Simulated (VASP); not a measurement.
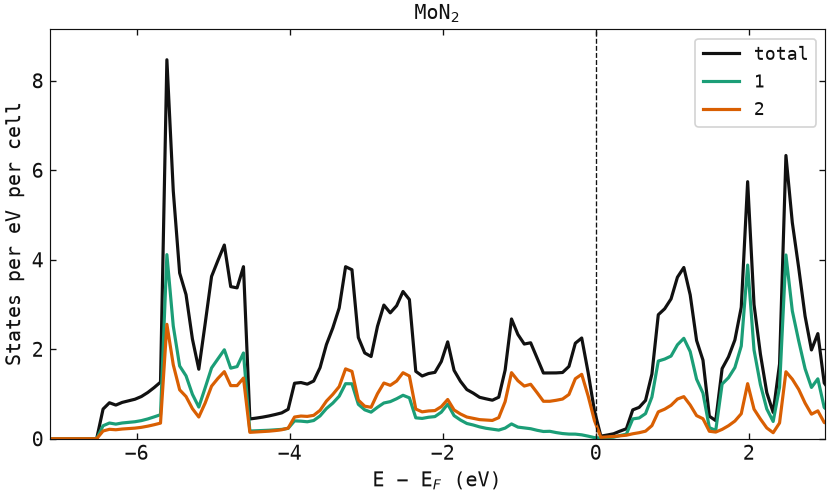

Density of states. Energies are counted from the Fermi level. The partial curves are projected inside the PAW spheres; the rest of the total lies in parts that aren't drawn and between the spheres.

System: CdI2-type MoN$_{2}$, space group P-3m1, 3 atoms in the cell; a = 2.991 Å, c = 5.529 Å (hexagonal axes).

Method: PBE, VASP PAW PBE potentials, release 64 (Mo_sv, N), no spin polarisation, no spin-orbit coupling, 14×14×8 k mesh in the self-consistent step, 520 eV cutoff, Fermi-Dirac smearing of 0.03 eV (VASP 6.6.1).

Assign each number in the legend. The candidates: Mo, N.

1 is Mo; 2 is N.

What is the density of states at the Fermi level?

It is a metal. The density of states is about 0.61 per eV and cell at the Fermi level (mean within 0.1 eV) and changes fast nearby: within 0.3 eV it runs from 0.058 to 2.2 per eV and cell.

The density of states was taken on a 21×21×12 mesh with the tetrahedron method. The bands overlap only a little at an even electron count, and semilocal functionals can close small gaps, so the real material need not be a metal. Most measured crystals of this composition in the Crystallography Open Database have another space group (No. 160).

Timing: the VASP run behind this (3 atoms in its input) took 1.9 min of wall time on one MPI rank of Intel Xeon 6975P-C (Granite Rapids). Launch command: `mpirun -np 1 vasp_std > vasp.out`. The host was shared with other jobs.
